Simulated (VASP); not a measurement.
This input was run:

INCAR:
```
PREC = Accurate
ENCUT = 520
EDIFF = 1E-6
ISMEAR = 0
SIGMA = 0.02
LREAL = False
LASPH = True
NELM = 100
ALGO = Fast
ISIF = 2
LWAVE = False
LCHARG = False
GGA = PS
```

KPOINTS:
```
Automatic mesh
0
Gamma
  10 10 6
```

POSCAR:
```
ZnO                                     
1.0
    3.2341705854     -0.0000000000     -0.0000000000
   -1.6170852927      2.8008738889      0.0000000000
    0.0000000000     -0.0000000000      5.2301647585
  Zn              O             
     2     2
Direct
     0.3333333300000021    0.6666666699999979    0.9993288440458886
     0.6666666699999979    0.3333333300000021    0.4993288440458886
     0.3333333300000021    0.6666666699999979    0.3776711559541139
     0.6666666699999979    0.3333333300000021    0.8776711559541138
```

KPOINTS_OPT:
```
path GMKGALHA,LM,KH
10
line-mode
reciprocal
 0.0000000000  0.0000000000  0.0000000000  G
 0.5000000000  0.0000000000  0.0000000000  M

 0.5000000000  0.0000000000  0.0000000000  M
 0.3333333333  0.3333333333  0.0000000000  K

 0.3333333333  0.3333333333  0.0000000000  K
 0.0000000000  0.0000000000  0.0000000000  G

 0.0000000000  0.0000000000  0.0000000000  G
 0.0000000000  0.0000000000  0.5000000000  A

 0.0000000000  0.0000000000  0.5000000000  A
 0.5000000000  0.0000000000  0.5000000000  L

 0.5000000000  0.0000000000  0.5000000000  L
 0.3333333333  0.3333333333  0.5000000000  H

 0.3333333333  0.3333333333  0.5000000000  H
 0.0000000000  0.0000000000  0.5000000000  A

 0.5000000000  0.0000000000  0.5000000000  L
 0.5000000000  0.0000000000  0.0000000000  M

 0.3333333333  0.3333333333  0.0000000000  K
 0.3333333333  0.3333333333  0.5000000000  H
```

System: wurtzite ZnO, space group P6_3mc (No. 186), 4 atoms in the cell.

Level of theory: PBEsol, VASP PAW PBE potentials, release 64 (Zn, O), no spin polarisation, no spin-orbit coupling, 10×10×6 k mesh, 520 eV cutoff, Gaussian smearing of 0.02 eV; code VASP 6.6.1.

Predict the main features of the band structure. The path is Γ–M–K–Γ–A–L–H–A|L–M|K–H.

The material is gapped. The gap along this path is 0.68 eV and direct: both edges lie at Γ. Two bands meet at the valence-band top at Γ: it is doubly degenerate (spin aside). The next level lies only 0.09 eV lower. The direct gaps are 3.76 eV at A, 0.68 eV at Γ and 6.97 eV at L.

The PAW data sets were made with another functional. LDA, GGA and most meta-GGA functionals understate gaps.

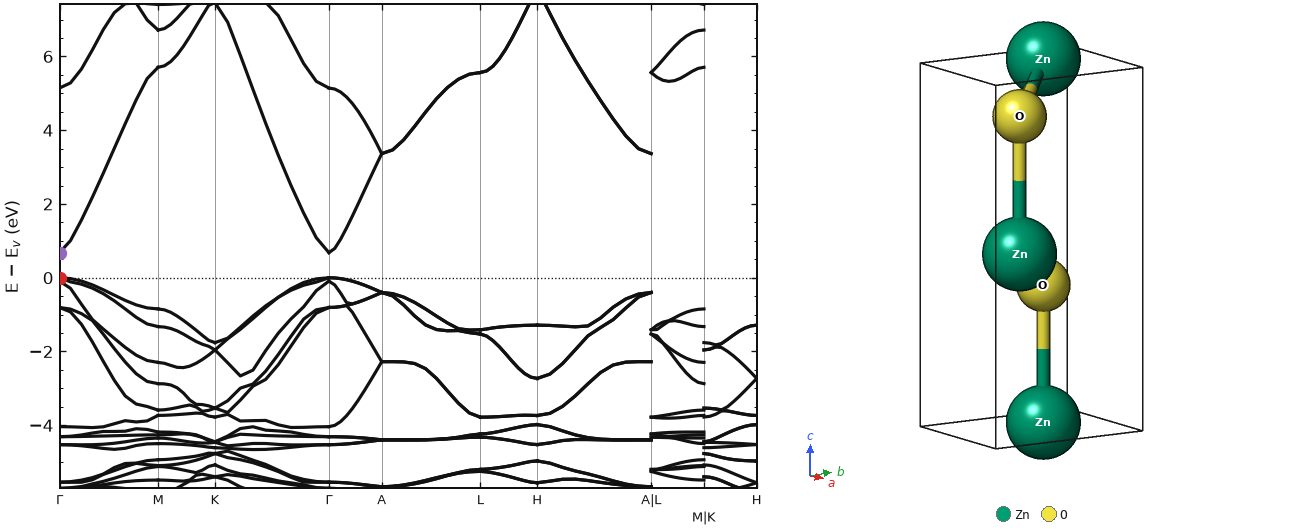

Band structure, beside the structure. Energies are counted from the top of the valence band.

The PBEsol band structure behind this (4 atoms in its input) took 32 s of wall time on one MPI rank of Intel Xeon 6975P-C (Granite Rapids). Command: `mpirun -np 1 vasp_std > vasp.out`. The host was shared, so the time is rough.
